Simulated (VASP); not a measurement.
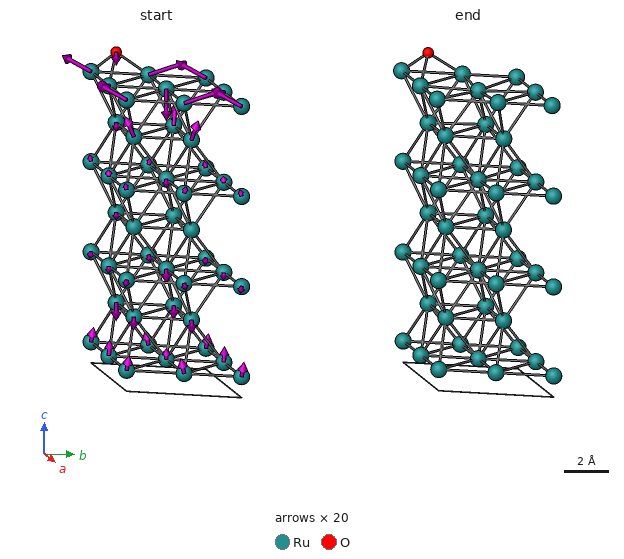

The structure of a slab of composition Ru₂₈O before (left) and after (right) a relaxation, at one scale. The purple arrows give the displacements, magnified 20 times.

Style: ball-and-stick. Shown: the cell of the calculation, outlined in the plane, without the vacuum, slightly off an axis.

The run lets the atoms move in a fixed cell.

Level of theory: Kohn-Sham DFT of a periodic cell, PBE, VASP PAW PBE potentials, recommended (VASP 6.6.1).

Input
```
SYSTEM = Ru28O
PREC = Accurate
ENCUT = 450
EDIFF = 1E-6
ISMEAR = 0
SIGMA = 0.1
LREAL = .False.
LASPH = .True.
NELM = 60
ALGO = Fast
ISIF = 2
LWAVE = .False.
LCHARG = .False.
GGA = PE
IBRION = 2
NSW = 60
EDIFFG = -0.01
KPAR = 8
```

Command:
```bash
cat potpaw_PBE.64/Ru_pv/POTCAR potpaw_PBE.64/O/POTCAR > POTCAR
mpirun -np 8 vasp_std > vasp.out
```

Describe what moved and what it gained.

Answer. The run was cut off at its time limit before it had confirmed the relaxation, so the last structure need not be the relaxed one. After 13 geometry steps the energy has fallen by 0.458 eV per cell of the calculation. Largest force component: 1.5 eV/Å at the start, 0.017 eV/Å at the end. The largest moves relative to the layer's centre, 0.094 Å, are those of Ru atoms. By element the largest moves are Ru 0.094 Å, O 0.033 Å. The cell stays as it was. Some distances before and after: Ru–Ru 2.706 → 2.865 Å, Ru–Ru 2.706 → 2.547 Å, Ru–Ru 2.650 → 2.741 Å, Ru–Ru 2.650 → 2.562 Å. Among the angles between lasting bonds that change: Ru–O–Ru 86.8° → 90.8°.

The PBE relaxation behind this (29 atoms in its input) was stopped at its time limit after 81 min of wall time on 8 MPI ranks of AMD EPYC 9R45 (Zen 5). The host was shared, so the time is rough.
